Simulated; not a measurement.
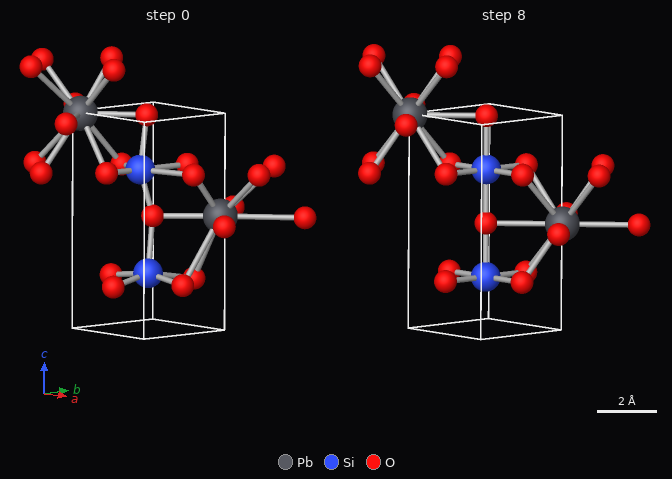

The structure of crystalline SiPbO₃ (built on the cubic perovskite type) before (left) and after (right) a relaxation, at one scale.

Style: ball-and-stick. Shown: the cell of the calculation, from a free direction.

Case: shaken.

All numbers below come from an electronic-structure code, DFT, PBEsol, plane waves, PAW. (plane-wave cutoff 420 eV; k-point mesh 6 × 6 × 2; occupations fermi dirac; smearing width 0.05 eV; no spin polarisation; cell and atoms relaxed; force threshold 0.01 eV/Å; at most 120 steps)

Q: Describe what moved and what it gained.

A: After 6 accepted moves (8 points after the start) the energy has fallen by 342 meV per atom. The largest force component goes from 4.7 to 0.00033 eV/Å. Pressure: 20.28 GPa at the start and 0.00 GPa at the end. The SCF was repeated twice at an unchanged geometry on a basis and grid sized afresh for the cell, which shifted the energy by 0.1 meV per atom at most. A Si atom moves most relative to the cell: 0.32 Å roughly along [1 1 0]. Largest moves by element: Si 0.32 Å, O 0.31 Å, Pb 0.29 Å. The volume changes by −0.1 %, with a 3.654 → 3.705 Å (+1.4 %), b 3.718 → 3.705 Å (−0.3 %), c 7.493 → 7.412 Å (−1.1 %), α 90.6° → 90.0°, β 89.8° → 90.0°. Among the contacts that change: O–Pb 3.152 → 2.620 Å, O–Pb 2.161 → 2.620 Å, O–Si 2.202 → 1.852 Å, O–Pb 2.276 → 2.620 Å. Among the angles between lasting bonds that change: Si–O–Si 147.6° → 180.0°, O–Si–O 147.6° → 180.0°, O–Si–O 111.4° → 90.0°. The space group (tolerance 0.01 Å) goes from P1 (No. 1) to Pm-3m (No. 221).

Run time: the PBEsol relaxation behind this (10 atoms in its input) took 86 s of wall time on 2 threads of Arm Neoverse V1, with a peak memory of 0.46 GiB. The command was `dft run input.yaml --threads 2 --pin off --max-ram 2211MiB --backend cpu --events-out ev --progress --plain --runs-dir out`. The host was shared, so the time is rough. The program was a development build.
